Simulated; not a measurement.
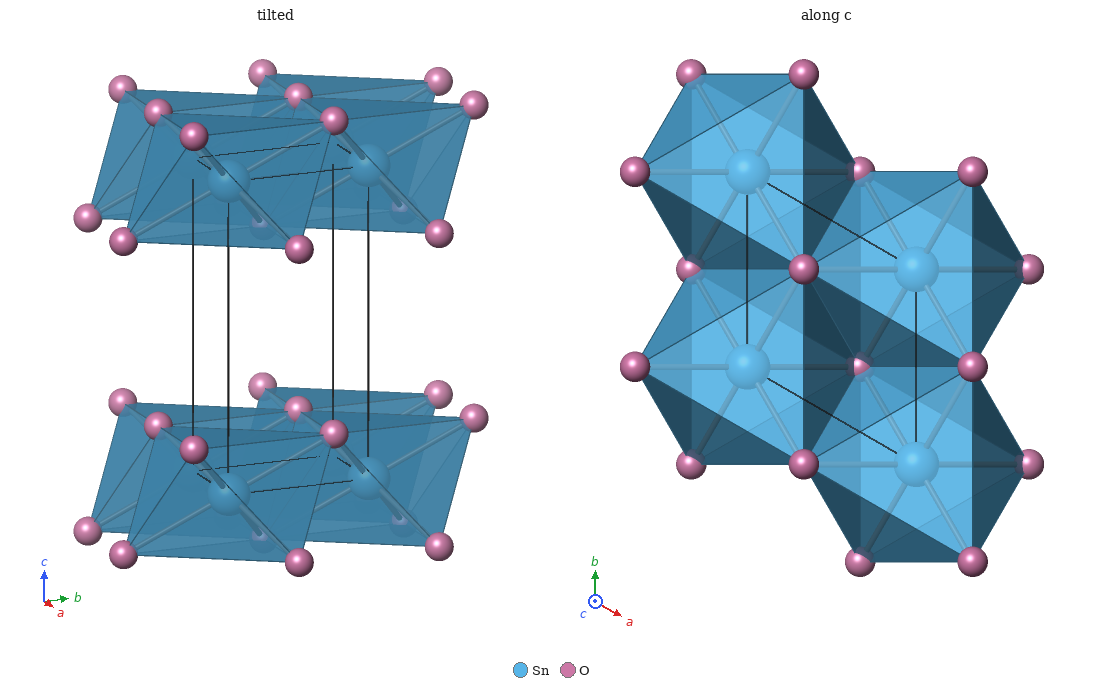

View slightly off an axis and along the c axis, drawn as a polyhedral model. One conventional unit cell is outlined, and atoms on its boundary appear in each equivalent place. Some atoms of the next cells are drawn as well.

SnO2, cadmium iodide (CdI₂, 1T) type, space group P-3m1 (No. 164), a = 3.228 Å, b = 3.228 Å, c = 5.490 Å, α = 90.00°, β = 90.00°, γ = 120.00°. It goes back to a random cell made by a generator, so it need not be a real form of the compound. Earlier steps of the study, as a rule a relaxation of our own, may have changed the cell and positions, so they can lie some per cent off the listed ones. It was the input of a calculation with the program.

This one geometry was computed with an electronic-structure code (DFT, plane waves, PAW) at four levels of theory: r2SCAN, PBE, LDA and HSE06.

**Which level gives the highest pressure at this volume, and what does that say about its equilibrium volume?**

Highest: PBE (0.0 GPa), which points to the largest equilibrium volume. Lowest, with the smallest volume: LDA (-7.2 GPa) and HSE06 (-7.0 GPa). Levels within 0.5 GPa of each other can't be told apart.

**How does the band gap change with the level of theory?**

LDA: a gap of 2.14 eV, indirect; PBE: a gap of 2.29 eV, indirect; r2SCAN: a gap of 2.80 eV, indirect; HSE06: a gap of 3.84 eV, indirect.

**Collect the results in a table.**

| level | cutoff (eV) | k-mesh of the run's cell | gap (eV) | pressure (GPa) |
| --- | --- | --- | --- | --- |
| r2SCAN | 500 | 12×12×6 | 2.80 | -5.6 |
| PBE | 420 | 12×12×6 | 2.29 | 0.0 |
| LDA | 420 | 12×12×6 | 2.14 | -7.2 |
| HSE06 | 420 | 6×6×4 | 3.84 | -7.0 |

Gaps are taken on the k-mesh, the band path or extra points of each run.

Wall time of the runs with 3 atoms in the input: LDA single point, 33 s; PBE single point, 34 s; r2SCAN single point, 50 s; HSE06 single point, 4.7 min. They ran on one thread of Arm Neoverse V2. Launch command: `dft run input.yaml --threads 1 --pin off --max-ram 2560MiB --backend cpu --events-out ev --progress --plain --runs-dir out`. Each time covers all that its run computed. The hosts were shared, so the times are rough. The program was a development build.
